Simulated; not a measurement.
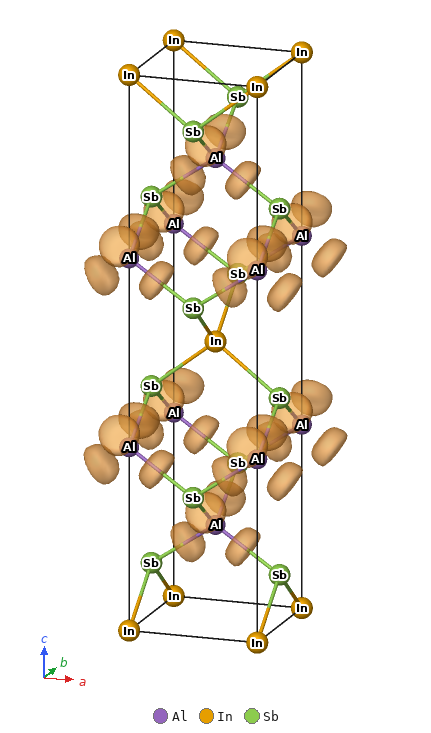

Al₂InSb₃. Isosurface of the ELF at 0.75 (orange), seen slightly off an axis. Core shells and regions of very low density are left out. Sticks mark near contacts.

Space group I-4m2; a structure generated by program, which may or may not match a known phase.

Level of theory: DFT PBEsol, scalar-relativistic, plane waves, PAW.

Core electrons are frozen (PAW), and the valence fields are smoothed inside the atomic spheres.

Question: Describe the localisation domains.

Answer: At this value the surface marks out 16 regions between bonded Al–Sb atoms (shared pairs), counted in one cell of 12 atoms. Regions shared between cells count once. Profiles from the grid: Al–Sb (2.71 Å): the ELF peaks at about 0.90 between the atoms; a covalent bond. In–Sb (2.84 Å): the ELF peaks at about 0.65 between the atoms.

Time and hardware: the PBEsol single point behind this (6 atoms in its input) took 19 min (wall time) on one thread of Intel Xeon at 2.5 GHz (Skylake/Cascade Lake), with a peak memory of 2.4 GiB. The host was shared with other jobs. The program was a development build.
